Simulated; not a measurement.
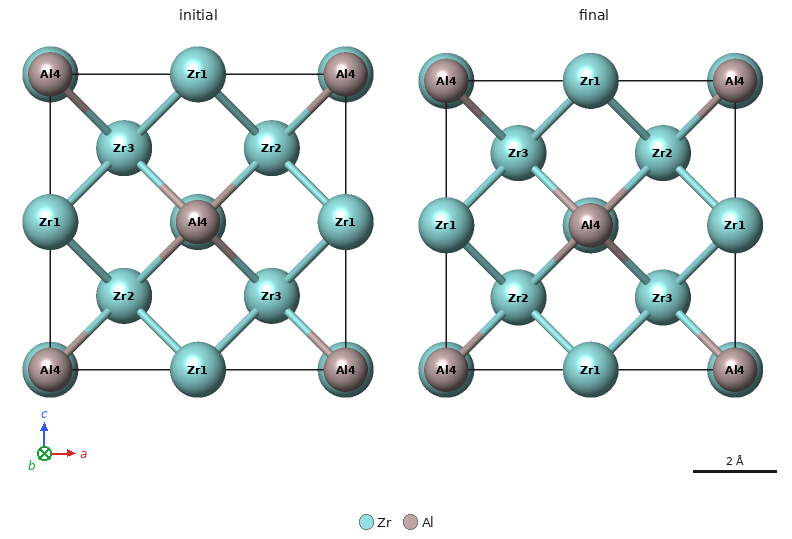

The structure of crystalline Zr3Al (built on the BiF3 (D0_3)_225 type) (coarse preliminary run) before (left) and after (right) a relaxation, at one scale.

The picture is a ball-and-stick view of the conventional cell (4 times the calculation's cell), seen along the b axis. Lengths and directions refer to the drawn axes.

Case: BiF3 (D0_3) type (Fm-3m, No. 225).

Computed with an electronic-structure code, DFT PBE, scalar-relativistic, plane waves, PAW.

Input file:
```yaml
crystal:
  lattice:
    - [0.0, 3.5595217025, 3.5595217025]
    - [3.5595217025, 0.0, 3.5595217025]
    - [3.5595217025, 3.5595217025, 0.0]
  atoms:
    - { symbol: Zr, position: [0.5, 0.5, 0.5] }
    - { symbol: Zr, position: [0.25, 0.25, 0.25] }
    - { symbol: Zr, position: [0.75, 0.75, 0.75] }
    - { symbol: Al, position: [0.0, 0.0, 0.0] }
basis:
  ecutwfc: 420
kpoints:
  mp_grid: { grid: [4, 4, 4] }
hamiltonian:
  xc: pbe
scf:
  occupations: { method: gaussian, width: 0.1 }
  lower_state_search: "off"
output:
  forces: true
  stress: true
  eigenvalues: true
relax:
  adjacent_minimum: "off"
  f_tol: 0.04
  max_steps: 70
  cell: { stress_tol: 0.4 }
```

Launched with:
```bash
dft run input.yaml --threads 1 --pin off --max-ram 2560MiB --backend cpu --events-out ev --progress --plain --runs-dir out
```

Q: What changed between the two?

A: After 2 accepted moves (4 points after the start) the energy has fallen by 27.4 meV per atom. All forces vanish by symmetry, so only the cell relaxes. The pressure goes from −5.75 to 0.06 GPa. The line search rejected the trial step at point 1 of the run, counted from 0. The SCF was repeated once at an unchanged geometry on a basis and grid sized afresh for the cell, which shifted the energy by 0.2 meV per atom at most. No atom moves by more than 0.005 Å relative to the cell. Cell: a = b = c 7.119 → 6.962 Å (−2.2 %). Volume −6.5 %. Near-neighbour distances that change, for instance: Zr2–Zr3 3.560 → 3.481 Å, Zr1–Zr2 3.083 → 3.015 Å, Zr2–Al4 3.083 → 3.015 Å. The space group stays Fm-3m (No. 225). Cost: 7.1 s on 1 thread of Arm Neoverse V1, on a shared host, peak memory 0.34 GiB.
